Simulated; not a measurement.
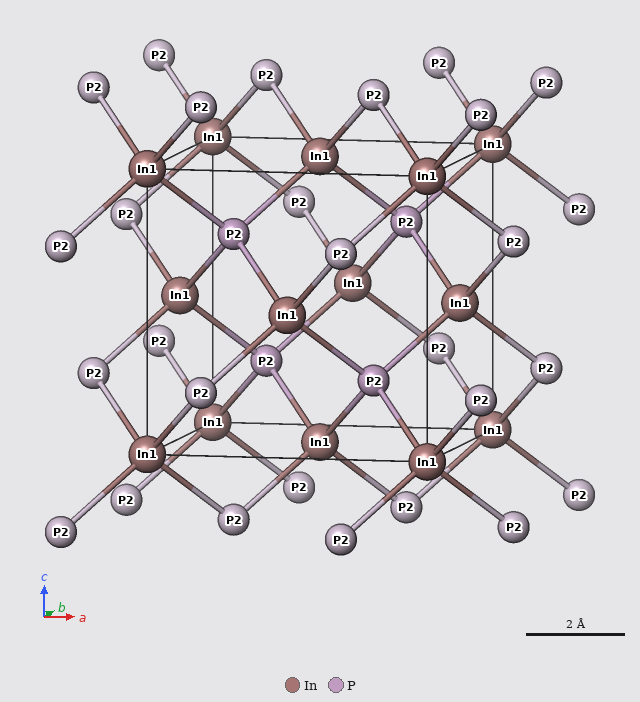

Figure 1. The structure as given in the input (ball-and-stick view of the cell 4 times as large as that of the calculation, set on its symmetry axes, seen slightly off an axis; neighbours outside the cell are drawn fainter; atoms are numbered from 1 in the order of the input). An atom can appear more than once, as a periodic image. Near neighbours in the periodic cell (some may lie outside the picture): In has 4 P at 2.56 Å; P has 4 In at 2.56 Å.

# InP: a failed or faulty run and its cure

System: InP (F-43m, 2 atoms in the cell).
Method of run 1: DFT, PBEsol, plane waves, PAW, no spin polarisation.

The structure was built on a prototype by a generator. The run did not end well. The geometry comes from this level: r2SCAN. Text and figures count atoms from 1; the logs count them from 0 in places.

Input, run 1:
```yaml
crystal:
  lattice:
    - [0.0, 2.953787637, 2.953787637]
    - [2.953787637, 0.0, 2.953787637]
    - [2.953787637, 2.953787637, 0.0]
  atoms:
    - { symbol: In, position: [0.0, 0.0, 0.0] }
    - { symbol: P, position: [0.25, 0.25, 0.25] }
kpoints:
  mp_grid: { grid: [6, 6, 6] }
hamiltonian:
  xc: pbesol
scf:
  occupations: { method: fixed }
  n_extra_bands: 4
  max_iter: 1
output:
  forces: true
  stress: true
  eigenvalues: true
```

Launched with:
```bash
dft run input.yaml --threads 4 --pin off --max-ram 3686MiB --backend cpu --events-out ev --progress --plain --runs-dir out
```

Hardware: 4 threads of Arm Neoverse N1, 112 GiB of memory available, shared host.

Output, shortened to warnings, some set-up lines, iterations and results (run 1):
```
Error: did not converge after 1 iterations: dr2 = 2.49e-2 (threshold 1.00e-7), under the density mixer `msr1`, which `scf.mixing.algorithm: auto` chose by the deck's other keys (type `scf.mixing.algorithm: msr1` to keep it); at k-index 0, counted from 0 in this SCF's own list of k-points, the highest band that the last eigensolve's fill by count filled, 6.728531 eV, and the lowest that it left …
Basis set: ecut = 420 eV, 965 PW (Γ), exchange–correlation on 60×60×60 points (8 copies of the dense FFT grid, shifted against one another)
Symmetry: 24 space group operations
k-points: 16 of 216 (time reversal used)
Initial density: superposition of atomic densities (neutral atoms: chi_scale 0, normalization atom), corrected by the library's trained network
[...]
SCF iter   1: F=—  HF=-6265.858603 eV  |F-HF|=—  |Δ(HF+E_count)|=         —  Δρ=5.46e-3  dr2=2.49e-2  ethr=1.77e-3  ⟨swp⟩=7.9  Hψ=2696  notcnv=0
preconditioner: auto → none  [insulator: Δε(μ)=0.444 eV  Ē_g=14.535 eV  n_scr=14 (ndim 8)  ℏωp=21.9 eV  f_vac=0.023  ε∞_Penn≈3.3]
[...]
```

Question: What went wrong, and how is the input to be mended?

Answer: Some settings of this run were drawn to be unusual or wrong. The run did not converge: “did not converge after 1 iterations: dr2 = 2.49e-2 (threshold 1.00e-7), under the density mixer `msr1`, which `scf.mixing.algorithm: auto` chose by the deck's other keys (type `scf.mixing.algorithm: msr1` to keep it) …” Its last values are not results.

A run of the same system that converges differs from this input as follows (lines with − go, lines with + come):
```diff
-  max_iter: 1
```

Output, shortened to warnings, some set-up lines, iterations and results (run 2):
```
Basis set: ecut = 420 eV, 965 PW (Γ), exchange–correlation on 60×60×60 points (8 copies of the dense FFT grid, shifted against one another)
Symmetry: 24 space group operations
k-points: 16 of 216 (time reversal used)
Initial density: superposition of atomic densities (neutral atoms: chi_scale 0, normalization atom), corrected by the library's trained network
[...]
SCF iter   1: F=—  HF=-6265.860099 eV  |F-HF|=—  |Δ(HF+E_count)|=         —  Δρ=5.05e-3  dr2=2.40e-2  ethr=1.77e-3  ⟨swp⟩=5.1  Hψ=1106  notcnv=0  defer=28
SCF iter   2: F=—  HF=-6265.851379 eV  |F-HF|=—  |Δ(HF+E_count)|=   8.72e-3  Δρ=1.82e-3  dr2=1.61e-3  ethr=1.34e-4  ⟨swp⟩=3.1  Hψ=437  notcnv=0  defer=28
SCF iter   3: F=—  HF=-6265.850955 eV  |F-HF|=—  |Δ(HF+E_count)|=   4.24e-4  Δρ=4.90e-4  dr2=1.50e-4  ethr=8.94e-6  ⟨swp⟩=2.7  Hψ=406  notcnv=0  defer=28
SCF iter   4: F=—  HF=-6265.850975 eV  |F-HF|=—  |Δ(HF+E_count)|=   2.02e-5  Δρ=2.40e-4  dr2=3.35e-5  ethr=8.32e-7  ⟨swp⟩=2.0  Hψ=242  notcnv=0  defer=28
SCF iter   5: F=—  HF=-6265.850982 eV  |F-HF|=—  |Δ(HF+E_count)|=   7.10e-6  Δρ=5.30e-5  dr2=2.21e-6  ethr=1.86e-7  ⟨swp⟩=2.2  Hψ=249  notcnv=0  defer=24
SCF iter   6: F=-6265.850982 eV  HF=-6265.850982 eV  |F-HF|=3.55e-9  |Δ(HF+E_count)|=   2.85e-7  Δρ=5.33e-6  dr2=1.72e-8  ethr=5.56e-10  ⟨swp⟩=8.9  Hψ=1429  notcnv=0
SCF 1 converged in 6 iterations: F = -6265.850982 eV  dr2 = 1.72e-8
SCF converged after 6 iterations
Free energy (F): -6265.850982 eV
Harris-Foulkes:  -6265.850982 eV  (|F-HF|=3.55e-9)
Internal energy: -6265.850982 eV  (E = F + TS)
E sigma→0 (E₀):  -6265.850982 eV
Fermi energy:    6.602828 eV
--- Per-component energies (eV) ---
  E_band       = -58.211839
  E_kinetic    = 312.943635
  E_local      = -1413.416852  (includes V_loc(G=0)·N_el)
  E_nonlocal   = 402.714067
  E_hartree    = 555.574407
  E_xc         = -273.809273
  E_vxc        = -159.772984  (∫ρ·V_xc dr)
  E_paw        = -4639.054761  (= ΣΔE_a)
  E_vpaw       = -311.828109  (= ΣTr[D̂ρ^β])
  E_aug_tail   = 0.000029  (compensation charges beyond the density's cutoff)
  E_ewald      = -1211.084232
  E_core_change = 0.281999  (= ΣΔE_core)
  E_smearing   = -0.000000  (= −TS)
  E_closure    = 0.000000  (closes the sum)
  Σ components = -6265.850982   (vs F -6265.850982, Δ=0.00e0)
--- Forces (eV/Å), atoms counted from 1 ---
  atom   1  In     0.00000000    -0.00000000    -0.00000000
  atom   2  P     -0.00000000     0.00000000     0.00000000
  max |Σ_I F_I| component: 1.11e-16 eV/Å
--- Stress (GPa, compression-positive) ---
       -0.971807      -0.000000      -0.000000
       -0.000000      -0.971807       0.000000
       -0.000000       0.000000      -0.971807
  P = ⅓ Tr σ = -0.9718 GPa (-9.718 kbar)
```

The two runs side by side:

| quantity | run 1 | run 2 |
| --- | --- | --- |
| outcome | not converged | converged |
| free energy per atom (eV) | – | −3132.9255 |
| gap on the mesh (eV) | – | 0.49 |
| pressure (GPa) | – | −0.97 |
| volume per atom (Å³) | – | 25.77 |
| largest force (eV/Å) | – | 0.000 |
| SCF iterations | – | 6 |
| irreducible k-points | – | 16 |
| plane waves at Γ | – | 965 |
| wall time (shared host) | 0.53 s | 0.88 s |
